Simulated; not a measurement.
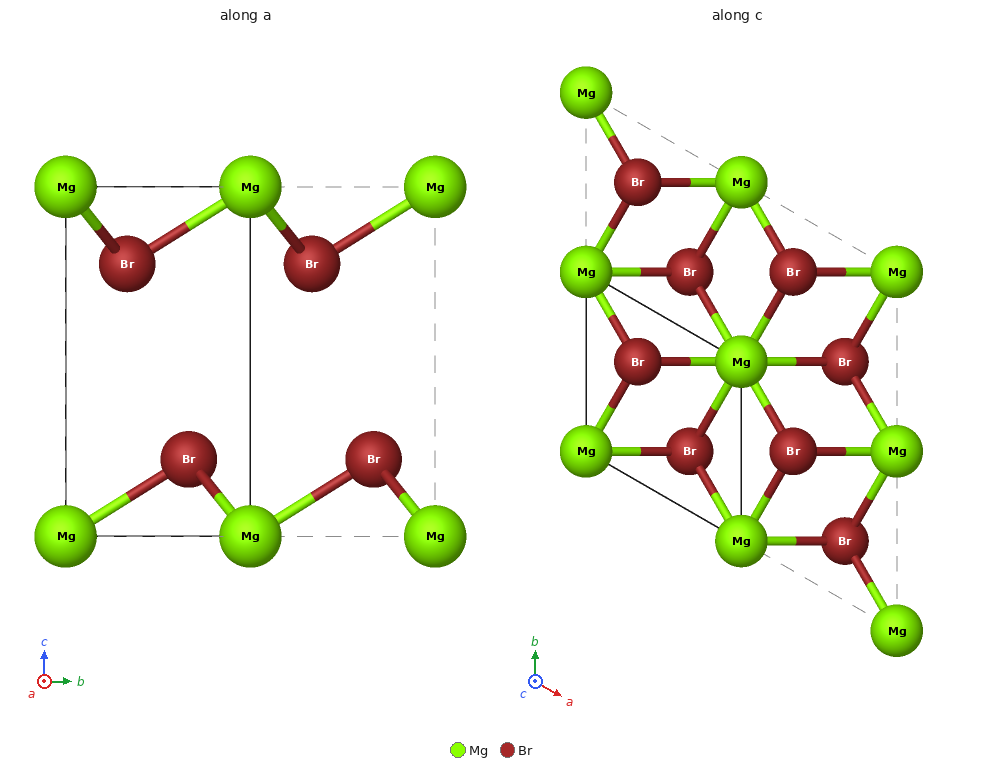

The crystal in a ball-and-stick representation, seen along the a axis and along the c axis. 2×2×1 cells are drawn; the solid outline is the conventional unit cell.

MgBr2, space group P-3m1 (No. 164), a = 4.01 Å, b = 4.01 Å, c = 6.56 Å, α = 90.00°, β = 90.00°, γ = 120.00°.

The calculation: DFT, r2SCAN, plane waves, PAW, with plane waves up to 500 eV, a 12×12×4 k-point grid, no spin polarisation.

Question: Is it conducting or gapped at this level?

Answer: An insulator at this level, with a gap of 4.80 eV, indirect, though the smallest direct gap is only 4 meV larger.

Question: How far is the cell from zero pressure?

Answer: The computed pressure is -1.8 GPa (stretched: it would shrink). The stress isn't hydrostatic: its largest component is 2.5 GPa in size.

The initial geometry was a structure type filled with these elements by a generator (whether the compound takes this form wasn't checked). The cell was then strained or its atoms displaced on purpose. A calculation with the program used it as input.

The r2SCAN single point behind this (3 atoms in its input) took 4.3 s on 4 threads (processor not recorded). The program was a development build.
